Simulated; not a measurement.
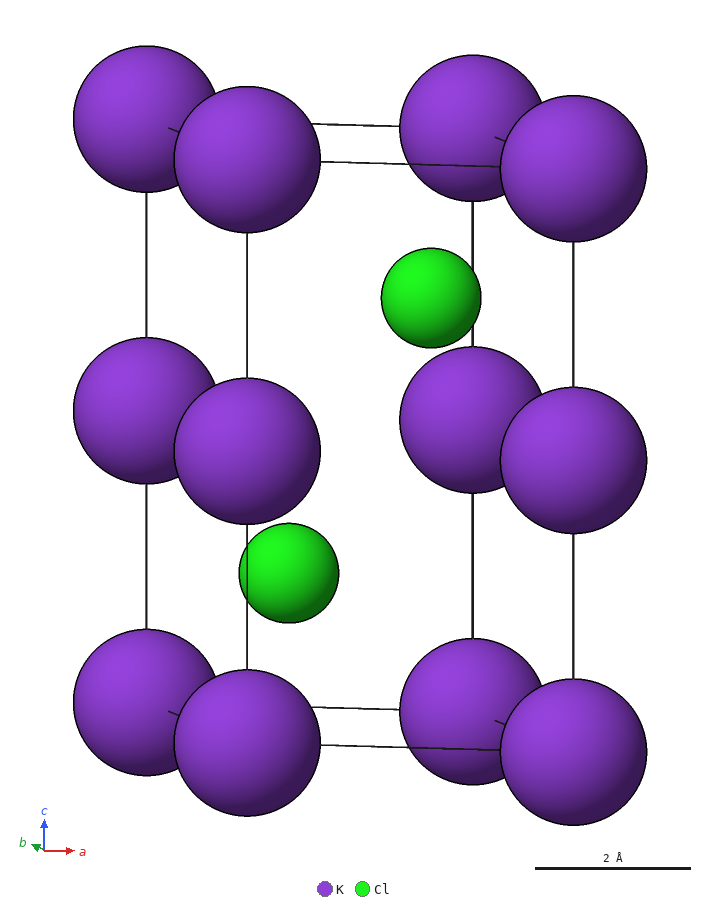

The figure gives a spheres-only picture of the atoms, viewed slightly off an axis. Lines trace the edges of the conventional unit cell.

KCl, nickel arsenide (NiAs) type, space group P6_3/mmc (No. 194), a = 4.340 Å, b = 4.340 Å, c = 7.636 Å, α = 90.00°, β = 90.00°, γ = 120.00°. It goes back to a structure type filled with these elements by a generator (whether the compound takes this form wasn't checked). Earlier steps of the study may have refined or changed the cell and positions. It went into a calculation with the program.

This one geometry was computed with an electronic-structure code (DFT, plane waves, PAW) at six levels of theory: r2SCAN0, PBE, HSE06, dielectric-dependent PBE0 (fraction 1/eps_inf of PBE), r2SCAN and PBE0. It was relaxed beforehand with r2SCAN.

**How does the band gap change with the level of theory?**

PBE: a gap of 5.13 eV, direct; r2SCAN: a gap of 5.76 eV, direct; HSE06: a gap of 6.44 eV, direct; PBE0: a gap of 7.17 eV, direct; r2SCAN0: a gap of 7.50 eV, direct; dielectric-dependent PBE0 (fraction 1/eps_inf of PBE): a gap of 8.68 eV, direct.

**Collect the results in a table.**

| level | cutoff (eV) | k-mesh of the run's cell | gap (eV) | pressure (GPa) |
| --- | --- | --- | --- | --- |
| r2SCAN0 | 500 | 6×6×2 | 7.50 | -0.1 |
| PBE | 420 | 12×12×4 | 5.13 | 0.8 |
| HSE06 | 420 | 6×6×2 | 6.44 | 0.5 |
| dielectric-dependent PBE0 (fraction 1/eps_inf of PBE) | 420 | 6×6×2 | 8.68 | 0.2 |
| r2SCAN | 500 | 12×12×4 | 5.76 | 0.0 |
| PBE0 | 420 | 6×6×2 | 7.17 | 0.5 |

Gaps are taken on the k-mesh, the band path or extra points of each run.

Time and hardware: 6 timed runs behind this (inputs of 4 atoms) took 19 s to 4.7 min of wall time each (median 4 min), on 2 threads of Intel Xeon at 2.5 GHz (Skylake/Cascade Lake). Among them: PBE band structure, 19 s; r2SCAN single point, 34 s; r2SCAN0 single point, 4.1 min; PBE0 single point, 4.5 min; HSE06 single point, 4.7 min. The times give a sense of scale, and aren't a controlled comparison. The hosts were shared, so the times are rough. The program was a development build.
